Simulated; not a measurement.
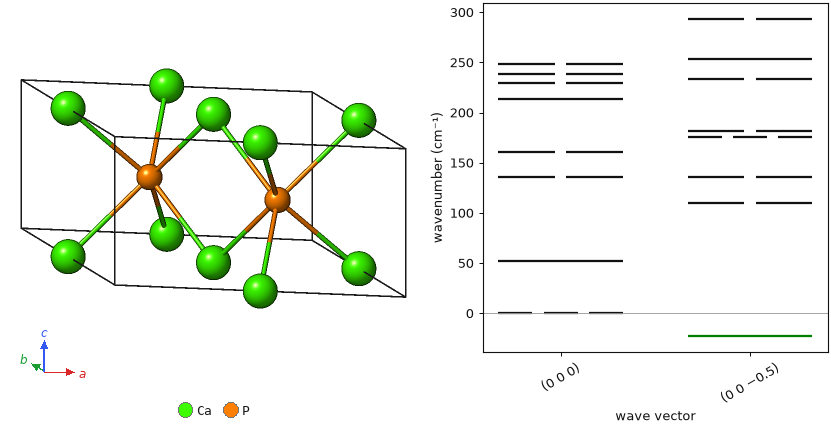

The plot gives the computed phonon frequencies at several wave vectors (in fractions of the reciprocal vectors of the given cell) for Ca₃P₂, space group P6/mmm (No. 191) (cell built by us, not taken from a database). Imaginary frequencies are drawn as negative. The cell is drawn beside the plot.

Starting cell:
```xyz
5
Lattice="7.4874 0.0000 0.0000 -3.7437 6.4842 0.0000 0.0000 0.0000 3.8206" Properties=species:S:1:pos:R:3 pbc="T T T"
Ca    1.8718    3.2421    0.0000
Ca   -1.8718    3.2421    0.0000
Ca    3.7437    0.0000    0.0000
P     0.0000    4.3228    1.9103
P     3.7437    2.1614    1.9103
```

Computed with an electronic-structure code: harmonic phonon frequencies at the irreducible points of a q mesh with atoms at rest in the given cell, q in fractions of the reciprocal cell vectors, no long-range term at q = 0, imaginary frequencies are negative, the first points where there are many; plane waves with PAW datasets. Level: PBE, no spin polarisation.

```csv
setting,value
wave cutoff,420 eV
k mesh,6×6×10
occupations,Fermi–Dirac
smearing width,0.15 eV
pressure,0 GPa
phonon method,linear response
q mesh,1×1×2
```

Question: Are there unstable modes?

Answer: One mode is imaginary at (0 0 −0.5), the softest at 23.1i cm⁻¹, so the structure is dynamically unstable.

Question: Where does the highest mode lie?

Answer: The highest mode among the wave vectors computed lies at 296.9 cm⁻¹, at (0 0 −0.5).

Limits of the calculation: levels loosely converged; metal sensitive to the k mesh; vibrations at or below zero.

Run time: the PBE phonon run behind this took 6 min on one thread of Arm Neoverse V2, with a peak memory of 1.6 GiB. The command was `dft run input.yaml --threads 1 --pin off --max-ram 2560MiB --backend cpu --events-out ev --progress --plain --runs-dir out`. The host was shared with other jobs. The program was a development build.
